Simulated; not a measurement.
# GeSe: what the fields show

```yaml
crystal:
  lattice:
    - [2.81089, 0.00000, -2.81089]
    - [-2.81089, 2.81089, 0.00000]
    - [5.29909, 5.29909, 5.29909]
  atoms:
    - { symbol: Ge, position: [0.00000, 0.00000, 0.00000] }
    - { symbol: Ge, position: [0.66667, 0.33333, 0.33333] }
    - { symbol: Ge, position: [0.33333, 0.66667, 0.66667] }
    - { symbol: Se, position: [0.33333, 0.66667, 0.16667] }
    - { symbol: Se, position: [0.00000, 0.00000, 0.50000] }
    - { symbol: Se, position: [0.66667, 0.33333, 0.83333] }
```

Space group R-3m; started from the rocksalt prototype, which need not be the ambient phase; changed on purpose from its base cell (shear 111 strain -5.7%); computed pressure about 6 GPa in this cell.

Computed with an electronic-structure code, DFT, PBE, plane waves, PAW.

Core electrons are frozen (PAW), and the valence fields are smoothed inside the atomic spheres.

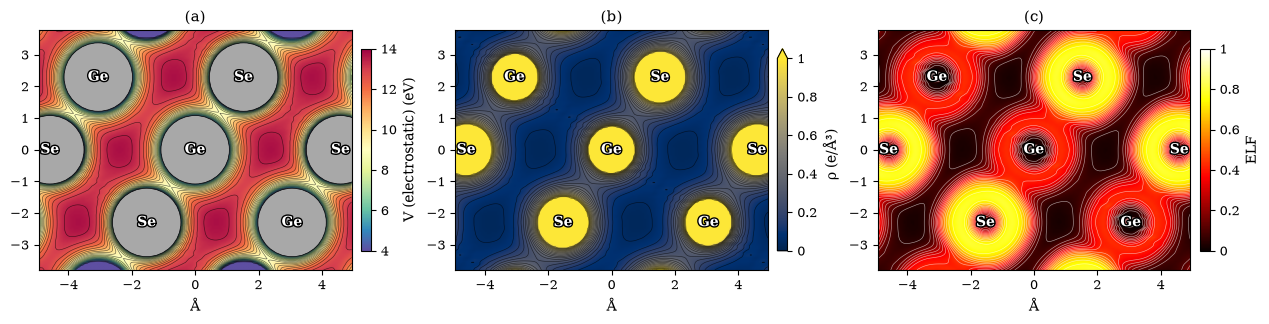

Figure 1. (a) electrostatic potential energy of an electron; (b) valence electron density; (c) ELF on the (110) plane of the conventional cell. Grey discs cover the atomic cores in the potential map.

Q: Describe what can be read from this map.

A: Atoms in the plane: Ge and Se.
Ge–Se (2.76 Å): ρ is about 0.31 e/Å³ halfway; the ELF is about 0.50 at the midpoint.
Between the atoms the lowest density in this plane is 0.03 e/Å³.
Outside the cores the potential energy rises away from the atoms and is highest about 2.2 Å from the nearest atoms; its zero is arbitrary.

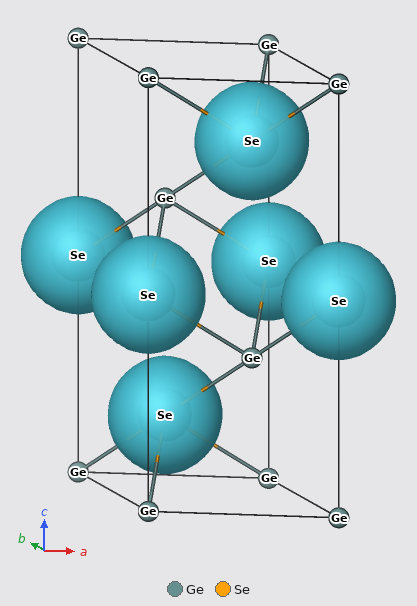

Figure 2. Isosurface of the ELF at 0.65 (cyan), seen slightly off an axis. Only the valence region is drawn (cores and ρ < 0.01 e/Å³ removed). Sticks mark near contacts.

Q: Where are the electrons localised?

A: The ELF exceeds this value in three regions wrapped around Se (the valence shell of each), counted in one cell of 6 atoms. Regions shared between cells count once.

The PBE single point behind this (2 atoms in its input) took 2.6 s on 4 threads (processor not recorded). Command: `dft run input.yaml --threads 4 --pin off --max-ram 3686MiB --backend cpu --events-out ev --progress --plain --runs-dir out`. The program was a development build.
